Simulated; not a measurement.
## Single-point calculation of EuS

The run: single-point calculation of EuS (Fm-3m, 2 atoms in the cell). Method and program: DFT PBE+U, scalar-relativistic, plane waves, PAW, Ueff = 6 eV on Eu f, spin-polarised.

The structure was built on a prototype by a generator; it need not be a known phase. It belongs to a series of runs on one base structure; here: bulk in the cell of the (1 0 0) plane. Figures and captions count atoms from 1; the log counts them from 0 in places.

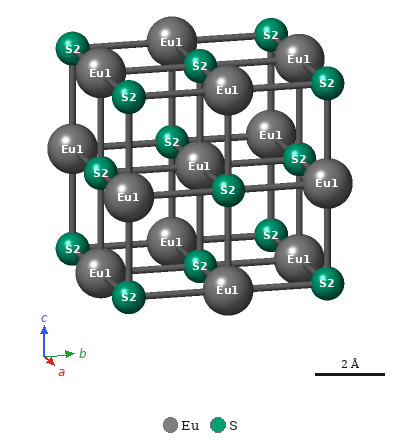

*The input geometry (ball-and-stick view of the cell 4 times as large as that of the calculation, set on its symmetry axes, seen slightly off an axis; atoms are numbered from 1 in the order of the input).*

Key numbers

```tsv
quantity	value
outcome	converged
space group (tolerance 0.01 Å)	Fm-3m (225)
electrons treated	23
free energy	−9672.6100 eV
Fermi energy	9.138 eV
gap on the k-point mesh	0.78 eV
gap on the band path	0.78 eV
net moment of the cell	7.00 μB
integrated absolute moment	7.14 μB
pressure	0.00 GPa
largest force (length of the vector)	under 0.001 eV/Å
hardware	4 threads of Intel Xeon @ 2.50GHz (Skylake/Cascade Lake), 192 GiB of memory available, shared host
wall time	9.2 s (CPU time 32 s)
peak memory	0.62 GiB
```

Remarks

The electronic state found may not be the lowest one. The program warns: no lower state was ruled out; the k-point mesh lowers the symmetry that the run can use. DFT+U on an f shell has many self-consistent states, and spin–orbit coupling is left out here.

The input
```yaml
crystal:
  lattice:
    - [4.2330618603, 0.0, 0.0]
    - [0.0, 4.2330618603, 0.0]
    - [2.1165309301, 2.1165309301, 2.9932267466]
  atoms:
    - { symbol: Eu, position: [0.5, 0.5, 0.0], spin: 7.56 }
    - { symbol: S, position: [0.0, 0.0, 0.0] }
basis:
  ecutwfc: 420
kpoints:
  mp_grid: { grid: [6, 6, 9] }
  band_path: { path: [VBM, CBM], npoints: 2 }
hamiltonian:
  xc: pbe
  hubbard: { sites: [{ species: Eu, l: f, u_eff: 6.0 }] }
scf:
  occupations: { method: gaussian, width: 0.05 }
  lower_state_search: "off"
output:
  forces: true
  stress: true
  eigenvalues: true
  hubbard: { sites: [{ species: Eu, l: f }] }
  populations: true
magnetization:
  spin_polarized: true
checkpoint:
  read: start.run
  write: ck
  compress: false
  write_wavefunctions: false
  write_every: 100000
```

Command:
```bash
dft run input.yaml --threads 4 --pin off --max-ram 10240MiB --backend cpu --events-out ev --progress --plain --runs-dir out
```

The program's output
```
Warning: crystal.symmetry: narrowed to the stabiliser of the k-point mesh — unitary ops 48 → 4; excluded 44 operations that carry a point of the 6×6×9 mesh (shift [0, 0, 0]) off the mesh (the run samples exactly the mesh kpoints.mp_grid names, as under crystal.symmetry.detect: false, and its converged state has the mesh's symmetry, not the crystal's; ε∞, the Born charges and the force constants of a linear response (`dielectric:` by the response, `phonons.method: dfpt`) are averaged over those of the crystal's operations that the state keeps within a tolerance, where `mesh_tensors`, `unaveraged_element` or `gamma_mean_max_change_ev_ang2` stands beside them; a row that `dielectric.field_direction` solves alone is averaged likewise, with nothing beside; a Γ-centred mesh of equal divisions is mapped onto itself by every operation and keeps the whole group, as does a half-shifted one under kpoints.further_shifts: images)
Eu: projections on atomic orbitals take those of the free atom [Kr 4d10] 4f7 5s2 5p6 5d0 6s2, of charge +0.00 (hamiltonian.pseudopotentials.projection_atoms); the dataset's partial waves leave at most 1.0e-3 of an orbital's norm unspanned inside its sphere
S: projections on atomic orbitals take those of the free atom [Ne] 3s2 3p4, of charge +0.00 (hamiltonian.pseudopotentials.projection_atoms); the dataset's partial waves leave at most 1.6e-7 of an orbital's norm unspanned inside its sphere
Engine: dft, x86_64-unknown-linux-gnu
Pseudopotentials: kind: paw
Pseudopotential: Eu, paw, valence charge 17, recommended cutoff 420 eV (normal), Eu.paw
Pseudopotential: S, paw, valence charge 6, recommended cutoff 420 eV (normal), S.paw
Functional definition: PBE
  parameter kappa = 0.804
  parameter beta = 0.06672455060314922
  exchange = pbe_x(kappa = kappa, mu = beta*pi^2/3)
  correlation = pbe_c(beta = beta)
Crystal: 2 atoms, lattice volume = 53.635 Å³
Basis set: ecut = 420 eV, 1067 PW (Γ), exchange–correlation on 60×60×60 points (8 copies of the dense FFT grid, shifted against one another)
Bands: 20, of which v1, the nominal top of the filled ones, is band 12 counted from 1 (11 counted from 0)
Symmetry: 4 space group operations
k-points: 97 of 324
Non-local potential: Eu, projectors of the file, l = 0: 3, l = 1: 2, l = 2: 2, l = 3: 3
Non-local potential: S, projectors of the file, l = 0: 2, l = 1: 2, l = 2: 2
PAW form: soft (Blöchl's): semilocal exchange-correlation on the pseudo side does not see the compensation charge
PAW one-centre angular grid: Eu, 590 points (default); XC on 64 Gauss nodes
PAW one-centre angular grid: S, 110 points (default); XC on 64 Gauss nodes
Initial density: read from a saved state, or passed on in memory by an earlier SCF of this step, an earlier step, the calling program or the single point that the run made first
Starting moments: Σ|m| = 7.56 μB on 1 of 2 sites; this step starts from the density that it was given
Initial wavefunctions: pseudopotential atomic-orbital guess
Functional: x = pbe(κ = 0.804, μ = 0.2195149727645171), c = pbe(β = 0.06672455060314922)
iter 1 solved again at ethr=1.83e-7 eV; its pass at ethr=3.10e-3 eV (dr2=4.20e-5 eV) is discarded
SCF iter   1: F=—  HF=-9672.610045 eV  |F-HF|=—  |Δ(HF+E_count)|=         —  Δρ=2.03e-4 (↑2.03e-4 ↓6.20e-5)  dr2=5.11e-5  dr2_m=3.24e-6  M=7.000 μB ∫|m|=7.135 μB  β_m=0.30  ethr=1.83e-7  ⟨swp⟩=3.4  Hψ=31040  notcnv=0
preconditioner: auto → none  [insulator: Δε(μ)=0.777 eV  Ē_g=13.784 eV  σ=0.050 eV  W_gap=1.00  n_scr=14 (ndim 8)  ℏωp=23.2 eV  f_vac=0.000  D(μ)=0.00/eV (n_scr^D=0)  ε∞_Penn≈3.8]
SCF iter   2: F=—  HF=-9672.610035 eV  |F-HF|=—  |Δ(HF+E_count)|=   1.03e-5  Δρ=9.86e-5 (↑9.86e-5 ↓2.42e-5)  dr2=7.54e-6  dr2_m=1.11e-6  M=7.000 μB ∫|m|=7.135 μB  β_m=0.39  ethr=1.83e-7  ⟨swp⟩=2.1  Hψ=4618  notcnv=0
SCF iter   3: F=—  HF=-9672.610036 eV  |F-HF|=—  |Δ(HF+E_count)|=   1.27e-6  Δρ=3.84e-5 (↑3.84e-5 ↓2.29e-5)  dr2=8.48e-7  dr2_m=2.70e-7  M=7.000 μB ∫|m|=7.135 μB  β_m=0.63  ethr=3.28e-8  ⟨swp⟩=2.4  Hψ=5112  notcnv=0
SCF iter   4: F=-9672.610038 eV  HF=-9672.610038 eV  |F-HF|=3.18e-9  |Δ(HF+E_count)|=   1.10e-6  Δρ=7.14e-6 (↑7.14e-6 ↓5.01e-6)  dr2=1.52e-8  dr2_m=1.42e-8  M=7.000 μB ∫|m|=7.136 μB  ethr=4.35e-10  ⟨swp⟩=4.5  Hψ=17103  notcnv=0
SCF 1 converged in 4 iterations: F = -9672.610038 eV  dr2 = 1.52e-8
  greatest PAW one-centre occupation: 1.000 electrons in one spin orbital (limit 2), on the Eu atom at site 0 (counted from 0), in its partial waves of l = 0
NSCF: frozen V_eff on 68 k-points
NSCF: frozen V_eff on 68 k-points
NSCF: frozen V_eff on 68 k-points
NSCF: frozen V_eff on 67 k-points
NSCF: frozen V_eff on 20 k-points
NSCF: frozen V_eff on 20 k-points
NSCF: frozen V_eff on 20 k-points
NSCF: frozen V_eff on 20 k-points
NSCF: frozen V_eff on 15 k-points
NSCF: frozen V_eff on 3 k-points
SCF converged after 4 iterations
Magnetization: 7.0000 μB (15.0000 up, 8.0000 down)
Absolute magnetization: 7.1358 μB (∫|ρ↑−ρ↓|, with the PAW one-centre terms)
Spin contamination: 0.0091 ħ² per cell (⟨S²⟩ above its minimum at these occupations)
Per-site moments (μB) at R_I (Å): [(6.869186396207211, 1.2347060329725748), (-0.06441249178089044, 1.2347060329725748)]
Free energy (F): -9672.610038 eV
Harris-Foulkes:  -9672.610038 eV  (|F-HF|=3.18e-9)
Internal energy: -9672.610038 eV  (E = F + TS)
E sigma→0 (E₀):  -9672.610038 eV
Fermi energy:    9.138300 eV
--- Per-component energies (eV) ---
  E_band       = -22.817887
  E_kinetic    = 457.972138
  E_local      = -2180.625174  (includes V_loc(G=0)·N_el)
  E_nonlocal   = 508.714016
  E_hartree    = 867.642942
  E_xc         = -274.739224
  E_vxc        = -290.851243  (∫ρ·V_xc dr)
  E_hubbard    = 0.122390  (on-site DFT+U / exact-exchange correction)
  E_vhub       = -20.710539  (the Hubbard potential's part of the band-sum identity)
  E_paw        = -6992.235146  (= ΣΔE_a)
  E_vpaw       = -232.609473  (= ΣTr[D̂ρ^β])
  E_aug_tail   = 0.000001  (compensation charges beyond the density's cutoff)
  E_ewald      = -2059.461982
  E_smearing   = -0.000000  (= −TS)
  E_closure    = -0.000000  (closes the sum)
  Σ components = -9672.610038   (vs F -9672.610038, Δ=0.00e0)
--- Forces (eV/Å), atoms counted from 1 ---
  atom   1  Eu     0.00000000     0.00000000     0.00000000
  atom   2  S      0.00000000     0.00000000     0.00000000
  max |Σ_I F_I| component: 1.58e-30 eV/Å
--- Stress (GPa, compression-positive) ---
        0.001312       0.000765      -0.000188
        0.000765       0.001312      -0.000188
       -0.000189      -0.000189      -0.008432
  P = ⅓ Tr σ = -0.0019 GPa (-0.019 kbar)
--- Band table (eV; the first three rows and the last of 194) ---
  k-point 0 ↑: bands = ["-30.8108", "-9.6107", "-9.6107", "-9.6107", "-3.2437", "6.7308", "6.7309", "6.7310", "7.5466", "7.7411", "7.7412", "7.7413", "8.7471", "8.7471", "8.7472", "11.0491", "11.4158", "11.4160", "11.4165", "12.2734"]
  k-point 1 ↑: bands = ["-30.8088", "-9.6511", "-9.6216", "-9.6215", "-3.1307", "6.3945", "6.7258", "6.7258", "7.5602", "7.7235", "7.7236", "7.7274", "8.2317", "8.5939", "8.5940", "11.1169", "11.5204", "11.9526", "11.9528", "12.3897"]
  k-point 2 ↑: bands = ["-30.8039", "-9.7362", "-9.6491", "-9.6491", "-2.9208", "5.8253", "6.7074", "6.7074", "7.5989", "7.6865", "7.6866", "7.6936", "7.8543", "8.3972", "8.3973", "10.4924", "12.1411", "12.6997", "13.1816", "13.1818"]
  k-point 96 ↓: bands = ["-27.6591", "-7.5781", "-7.3951", "-7.3929", "-2.8948", "6.4570", "7.1277", "7.1969", "10.2388", "14.1759", "14.4991", "15.7129", "15.8138", "16.2787", "17.3155", "18.1412", "18.2010", "18.2289", "18.3976", "18.5142"]
Occupation matrices written to [file]
--- Löwdin populations: 2 sites ---
  site symbol       q [e]    m [muB]
     0     Eu     16.6616     7.0809
     1      S      6.3087    -0.0874
  spilling = 0.001290 (of n_electrons = 23.000000)
--- Occupation matrices: 1 shell (run DFT+U table (all-electron-ortho-atomic); ε = 5.44e-4) ---
  Eu0 f_4F: site group Oh (m-3m)
  Eu0 f_4F up     Tr n = 6.9721  λ = 0.994 0.994 0.995 0.997 0.997 0.997 0.997  [3× z3 0.33 (T1u 1.00) T1u(1.00) | 4× z(x2-y2) 0.25 (T2u 0.75) T2u(0.75)]
  Eu0 f_4F dn     Tr n = 0.0130  λ = 0.000 0.001 0.001 0.001 0.003 0.003 0.003  [z(x2-y2) 1.00 (A2u 1.00) A2u(1.00) | 3× xyz 0.33 (T2u 1.00) T2u(1.00) | 3× z3 0.33 (T1u 1.00) T1u(1.00)]
  Tr n, λ and their labels are of the run-group-symmetrised matrices; stabiliser: 40 of 96 elements of G0×{1,Θ} (not closed), max defect 1.1e-4 at τ = 1.2e-4
```

File populations.tsv
```
# site	symbol	l	j	q_up	q_dn
# orbitals = lowdin
# n_electrons = 23.000000
# spilling = 0.001290
# projection_atom_Eu: [Kr 4d10] 4f7 5s2 5p6 5d0 6s2
# projection_atom_S: [Ne] 3s2 3p4
0	Eu	0_5S	-	0.976689	0.979235
0	Eu	0_6S	-	0.191382	0.176559
0	Eu	1_5P	-	2.991647	2.986524
0	Eu	2_5D	-	0.736263	0.630599
0	Eu	3_4F	-	6.975259	0.017454
1	S	0_3S	-	0.796331	0.801932
1	S	1_3P	-	2.314319	2.396146
```

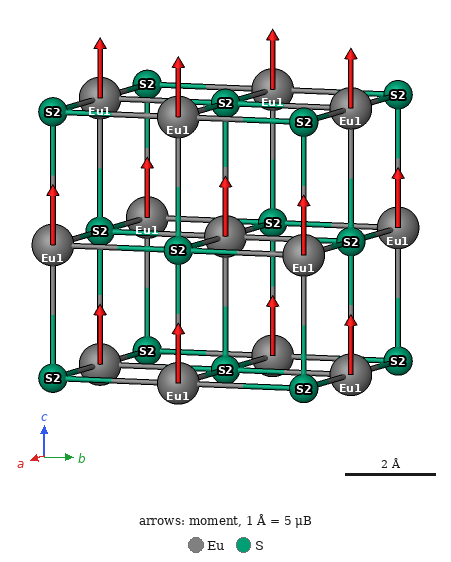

*Magnetic moments of the sites as red arrows (ball-and-stick view of the cell 4 times as large as that of the calculation, set on its symmetry axes, seen slightly off an axis; atoms are numbered from 1 in the order of the input); small moments hardly show. The run is collinear, so the axis drawn is arbitrary.*

Site moments: Eu1 (6.87 μB); S2 (−0.06 μB). They are counted near the atoms and needn't add up to the moment of the cell.
